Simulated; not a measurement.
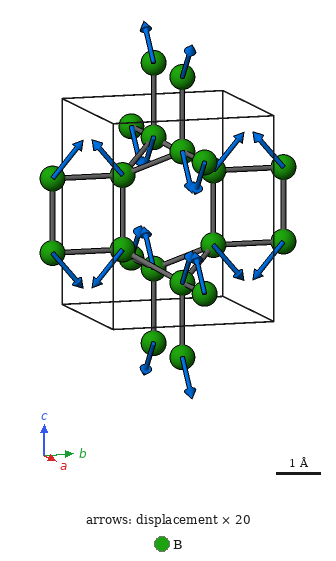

A relaxation of solid B (a generated structure, set up in P4_2/mmc) (coarse preliminary run). The starting structure is drawn; blue arrows show the displacements (the part carried along by the change of the cell is left out), 20 times their true length.

The picture is a ball-and-stick view of the cell of the calculation, seen slightly off an axis.

All numbers below come from an electronic-structure code, DFT PBE, scalar-relativistic, plane waves, PAW.

Input file:
```yaml
crystal:
  lattice:
    - [3.83905534, 0.0, 0.0]
    - [0.0, 3.83905534, 0.0]
    - [0.0, 0.0, 4.74163852]
  atoms:
    - { symbol: B, position: [0.78193849, 0.5, 0.18090691] }
    - { symbol: B, position: [0.5, 0.78193849, 0.68090691] }
    - { symbol: B, position: [0.5, 0.21806151, 0.68090691] }
    - { symbol: B, position: [0.78193849, 0.5, 0.81909309] }
    - { symbol: B, position: [0.21806151, 0.5, 0.81909309] }
    - { symbol: B, position: [0.21806151, 0.5, 0.18090691] }
    - { symbol: B, position: [0.5, 0.78193849, 0.31909309] }
    - { symbol: B, position: [0.5, 0.21806151, 0.31909309] }
basis:
  ecutwfc: 420
kpoints:
  mp_grid: { grid: [4, 4, 4] }
hamiltonian:
  xc: pbe
scf:
  occupations: { method: gaussian, width: 0.1 }
  lower_state_search: "off"
output:
  forces: true
  stress: true
  eigenvalues: true
relax:
  adjacent_minimum: "off"
  f_tol: 0.04
  max_steps: 70
  cell: { stress_tol: 0.4 }
```

Run as
```bash
dft run input.yaml --threads 1 --pin off --max-ram 2048MiB --backend cpu --events-out ev --progress --plain --runs-dir out
```

Question: Describe the change and its energy.

Answer: Over 7 accepted moves (9 points after the start) the energy falls by 0.684 eV per cell of the calculation. The largest force component goes from 1.3 to 0.00098 eV/Å. The pressure goes from 21.27 to 0.00 GPa. The SCF was repeated twice at an unchanged geometry on a basis and grid sized afresh for the cell, which shifted the energy by 21.4 meV per cell of the calculation at most. The largest moves relative to the cell, 0.057 Å, are those of 8 atoms (B1, B2, B3, B4 and others). B2 goes along [0 1 1]. Cell: a = b 3.839 → 4.010 Å (+4.4 %), c 4.742 → 4.855 Å (+2.4 %). Volume +11.7 %. Some distances before and after: B1–B4 1.716 → 1.843 Å, B1–B7 1.665 → 1.752 Å. Among the angles between lasting bonds that change: B4–B1–B7 113.2° → 109.5°, B7–B1–B8 81.1° → 83.6°. The space group stays P4_2/mmc (No. 131). The run took 15 s on 1 thread of Intel(R) Xeon(R) CPU @ 2.60GHz (Ice Lake), with other jobs on the host, peak memory 0.39 GiB.

Limits of the set-up: the k-point mesh may be coarse for a cell with partly filled bands.
